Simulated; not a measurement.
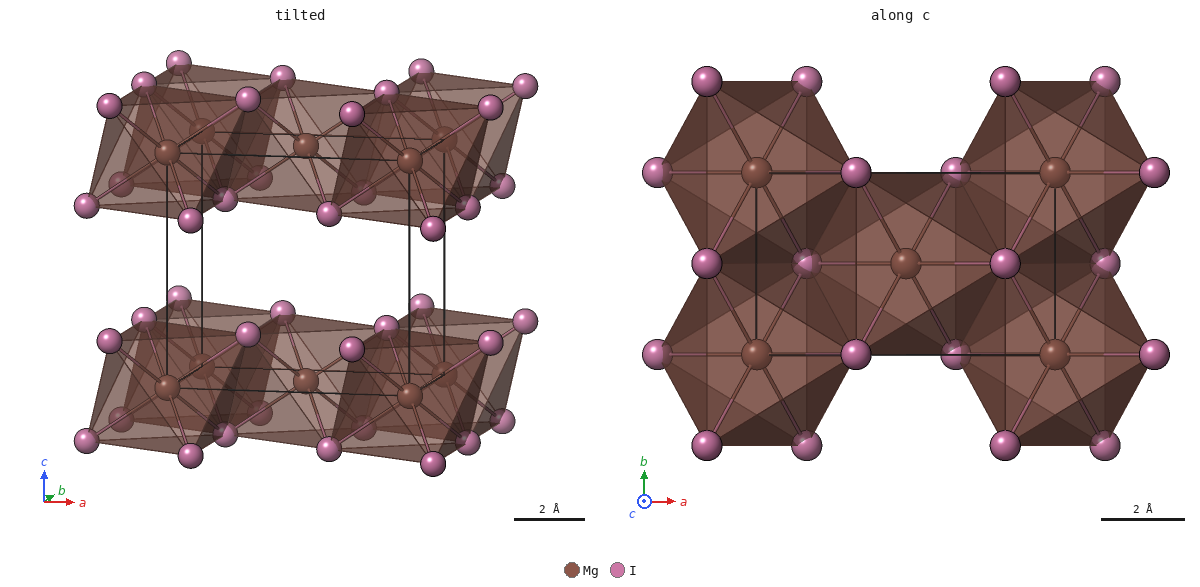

Polyhedral representation of a periodic structure, projected slightly off an axis and along the c axis. The edges of the conventional unit cell are marked. Some atoms of the next cells are drawn as well.

MgI2, space group C2/m (No. 12), a = 7.201 Å, b = 4.393 Å, c = 6.873 Å, α = 90.00°, β = 90.00°, γ = 90.00°. The initial geometry was a structure type filled with these elements by a generator (whether the compound takes this form wasn't checked). The cell was then strained or its atoms displaced on purpose. It was run through an electronic-structure code as a DFT input.

This one geometry was computed with an electronic-structure code (DFT, plane waves, PAW) at three levels of theory: HSE06, PBE and r2SCAN.

Question: How does the band gap change with the level of theory?

Answer: PBE: a gap of 3.18 eV, indirect; r2SCAN: a gap of 3.77 eV, indirect; HSE06: a gap of 4.12 eV, indirect.

Question: Collect the results in a table.

Answer:
| level | cutoff (eV) | k-mesh of the run's cell | gap (eV) | pressure (GPa) |
| --- | --- | --- | --- | --- |
| HSE06 | 420 | 6×6×4 | 4.12 | -0.7 |
| PBE | 420 | 12×12×4 | 3.18 | 0.0 |
| r2SCAN | 500 | 12×12×4 | 3.77 | -0.5 |

Gaps are taken on the k-mesh, the band path or extra points of each run.

Wall time of the runs with 3 atoms in the input: PBE single point, 7.9 s; r2SCAN single point, 17 s; HSE06 single point, 99 s. They ran on 4 threads (processor not recorded). Launch command: `dft run input.yaml --threads 4 --pin off --max-ram 3686MiB --backend cpu --events-out ev --progress --plain --runs-dir out`. Each time covers all that its run computed. The program was a development build.
